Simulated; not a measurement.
System: YbI₂, space group P-3m1 (No. 164) (cell built by us, not taken from a database).

Structure:
```
CELL_PARAMETERS angstrom
4.35849 0.00000 0.00000
-2.17924 3.77456 0.00000
0.00000 0.00000 7.11652
ATOMIC_POSITIONS crystal
Yb 0.00000 0.00000 0.00000
I 0.33333 0.66667 0.25051
I 0.66667 0.33333 0.74949
```

Method: plane-wave density functional theory, PAW datasets, Gaussian smearing 0.05 eV: equation of state, the given cell scaled in volume with shape and atoms relaxed at each volume (as far as symmetry leaves them free). Level: PBEsol, no spin polarisation.

- PAW set: soft_2
- wave cutoff: 420 eV
- k mesh: 8×8×6
- symmetry use: detected

V(given) is 39.03 Å³/atom.

Describe the result: the energy above the given cell, pressure and gap on the k mesh against V/V(given). The V/V(given) takes the values 0.96, 0.98, 1.00, 1.02, 1.04.

The energy above the given cell is 1.67 meV/atom at V/V(given) 0.96 and 1.22 meV/atom at 1.04; the lowest computed point is at V/V(given) 1.00 (0.00 meV/atom), and no other minimum shows. The pressure falls from 0.401 GPa at V/V(given) 0.96 to −0.232 GPa at 1.04, and changes sign near 1.00. The gap on the k mesh stays open and runs from 0.607 eV at V/V(given) 0.96 to 0.723 eV at 1.04.

| V/V(given) | energy above the given cell (meV/atom) | pressure (GPa) | gap on the k mesh (eV) |
| --- | --- | --- | --- |
| 0.96 | 1.67 | 0.401 | 0.607 |
| 0.98 | 0.35 | 0.173 | 0.641 |
| 1.00 | 0.00 | −0.016 | 0.674 |
| 1.02 | 0.44 | −0.171 | 0.704 |
| 1.04 | 1.22 | −0.232 | 0.723 |

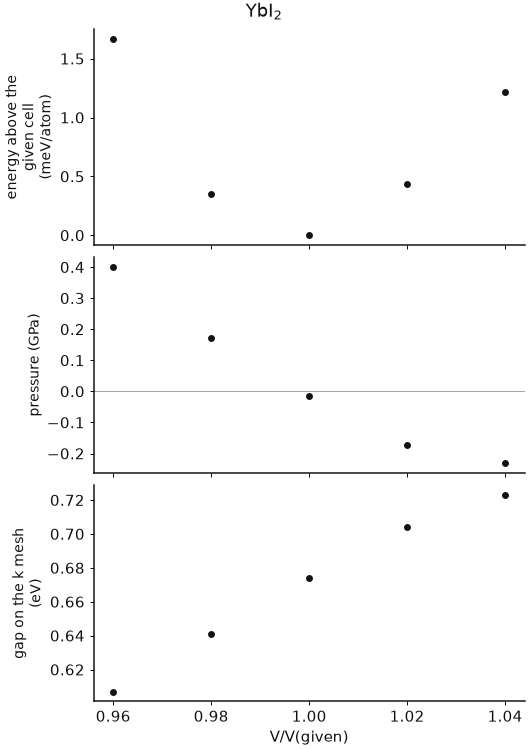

Note: no dispersion term, layers or molecules are underbound; no fit given, since scatter or the place of the minimum failed its tests.

Wall-clock times with 3 atoms in the input, where recorded: PBEsol fixed-volume relaxation (4 runs), 28 to 41 s each; PBEsol single point, 32 s. They ran on 4 threads (processor not recorded). Launch command: `dft run input.yaml --threads 4 --pin off --max-ram 4096MiB --backend cpu --events-out ev --progress --plain --runs-dir out`. Each time covers all that its run computed. The program was a development build.
